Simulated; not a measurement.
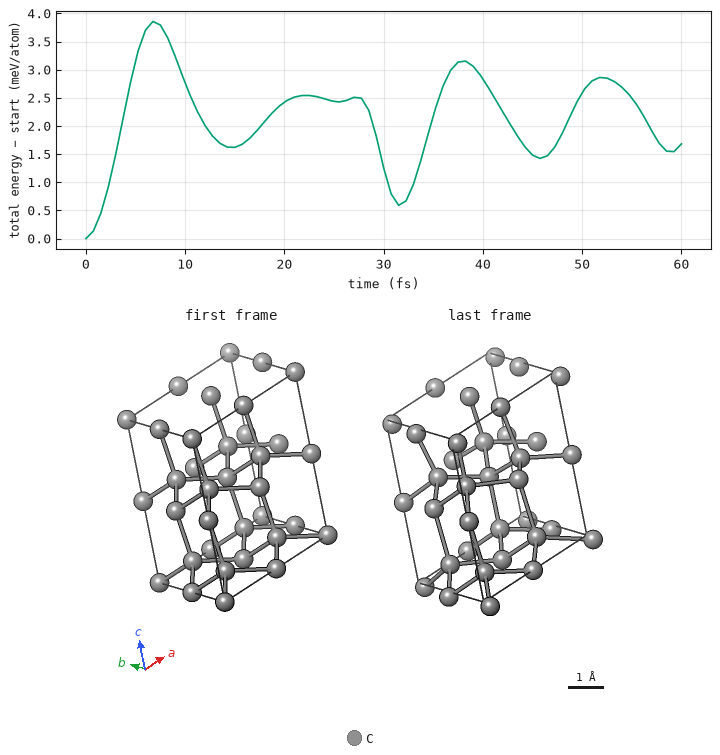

A Born-Oppenheimer molecular dynamics run of a 16-atom cell of C, 60 fs long. The cell was cut from the diamond crystal. Style: ball-and-stick. Shown: the reduced simulation cell, slightly off an axis. Bonds to atoms that aren't drawn are left out. Lengths and directions refer to the drawn axes.

Theory: DFT PBE, scalar-relativistic, plane waves, PAW. Run with plane-wave cutoff 420 eV; k-point mesh 3 × 3 × 3; Fermi-Dirac smearing 0.3 eV; low-accuracy preset; volume 1.05 times that of the reference cell; constant energy (NVE); velocities drawn for 7000 K; time step 0.75 fs.

> Is this trajectory numerically sound?

The total energy stays between 0 and 3.9 meV per atom of its start. A straight-line fit has a slope that amounts to +0.056 meV per atom over 60 fs (under 0.1 % of the mean kinetic energy), and the ripple about it is 0.5 % of the kinetic energy's fluctuation. With a drift under 2 % and a ripple under 7 %, the integration is accurate. The mean temperature in the second half is 3463 K (standard deviation 922 K). The first frame carries almost no forces, so kinetic energy first flows into potential energy: the temperature drops from 7000 to 1141 K within 8.2 fs, and without a thermostat its mean stays below the start. The potential energy in the second half lies on average 431 meV per atom above the first frame.

Limits of the set-up: the program's low-accuracy preset was used.

Time and hardware: the PBE dynamics run behind this (16 atoms in its input) took 6 min (wall time) on one thread of Arm Neoverse V2. Command: `dft run input.yaml --threads 1 --pin off --max-ram 3072MiB --backend cpu --events-out ev --progress --plain --runs-dir out`. The host was shared, so the time is rough. The program was a development build.
